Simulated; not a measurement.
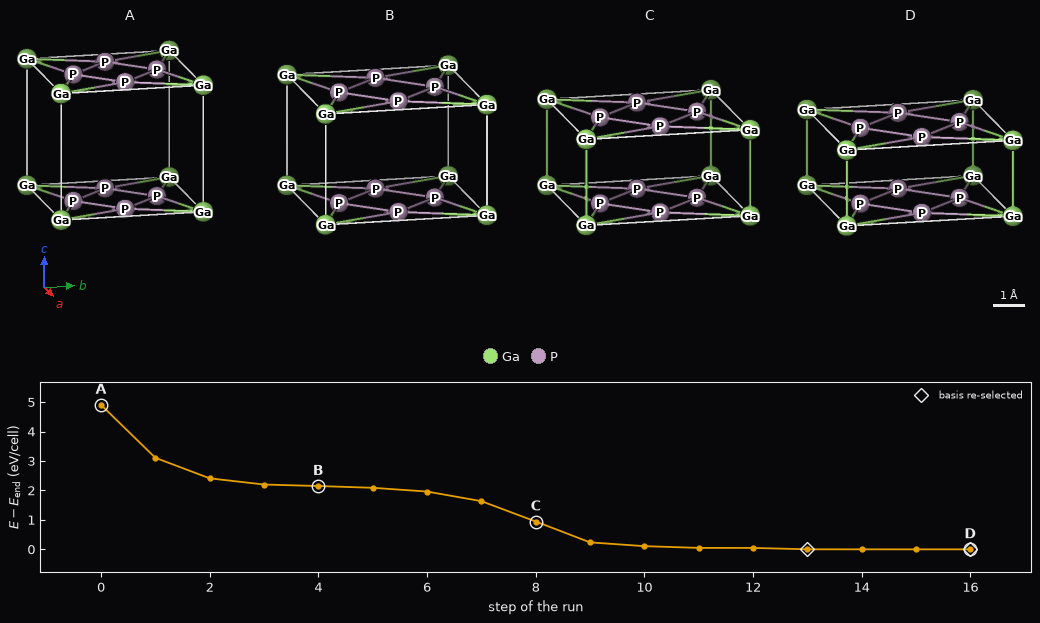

Frames of a relaxation of crystalline GaP4 (a generated structure, set up in P4/mmm) (coarse preliminary run), marked on the history of the run. Style: ball-and-stick. Shown: the cell of the calculation, slightly off an axis.

Level of theory: DFT PBE, scalar-relativistic, plane waves, PAW.

Input file:
```yaml
crystal:
  lattice:
    - [4.83206109, 0.0, 0.0]
    - [0.0, 4.83206109, 0.0]
    - [0.0, 0.0, 4.31125883]
  atoms:
    - { symbol: Ga, position: [0.0, 0.0, 0.0] }
    - { symbol: P, position: [0.79355096, 0.5, 0.0] }
    - { symbol: P, position: [0.20644904, 0.5, 0.0] }
    - { symbol: P, position: [0.5, 0.79355096, 0.0] }
    - { symbol: P, position: [0.5, 0.20644904, 0.0] }
basis:
  ecutwfc: 420
kpoints:
  mp_grid: { grid: [4, 4, 4] }
hamiltonian:
  xc: pbe
scf:
  occupations: { method: gaussian, width: 0.1 }
  lower_state_search: "off"
output:
  forces: true
  stress: true
  eigenvalues: true
relax:
  adjacent_minimum: "off"
  f_tol: 0.04
  max_steps: 70
  cell: { stress_tol: 0.4 }
```

Run as
```bash
dft run input.yaml --threads 1 --pin off --max-ram 2560MiB --backend cpu --events-out ev --progress --plain --runs-dir out
```

What happens along the run?

After 14 accepted moves (16 points after the start) the energy has fallen by 4.907 eV per cell of the calculation. Largest force component: 1.2 eV/Å at the start, 0.0048 eV/Å at the end. The pressure goes from 27.04 to 0.02 GPa. The SCF was repeated twice at an unchanged geometry on a basis and grid sized afresh for the cell, which shifted the energy by 46.5 meV per cell of the calculation at most. The largest moves relative to the cell, 0.027 Å, are those of P2, P3, P4 and P5. P2 goes along +a. Ga stays in place. Cell: a = b 4.832 → 5.643 Å (+16.8 %), c 4.311 → 2.583 Å (−40.1 %). Volume −18.3 %. Near-neighbour distances that change, for instance: P2–P2 4.311 → 2.583 Å, Ga1–Ga1 4.311 → 2.583 Å, P2–P3 2.837 → 3.367 Å, Ga1–P2 2.614 → 3.043 Å. The space group stays P4/mmm (No. 123). Cost: 2 min on 1 thread of Intel(R) Xeon(R) Processor @ 2.50GHz (Skylake/Cascade Lake), on a shared host, peak memory 0.4 GiB. Energy changes below include the shifts from bases selected anew. From step 0 to 4: P atoms move most (0.02 Å), volume +12.5 %, energy −2.756 eV per cell of the calculation. From step 4 to 8: volume −19.7 %, energy −1.205 eV per cell of the calculation. From step 8 to 16: volume −9.5 %, energy −0.946 eV per cell of the calculation.

Limits of the set-up: without a dispersion correction the spacing of layers or molecules that only dispersion holds together is unreliable.
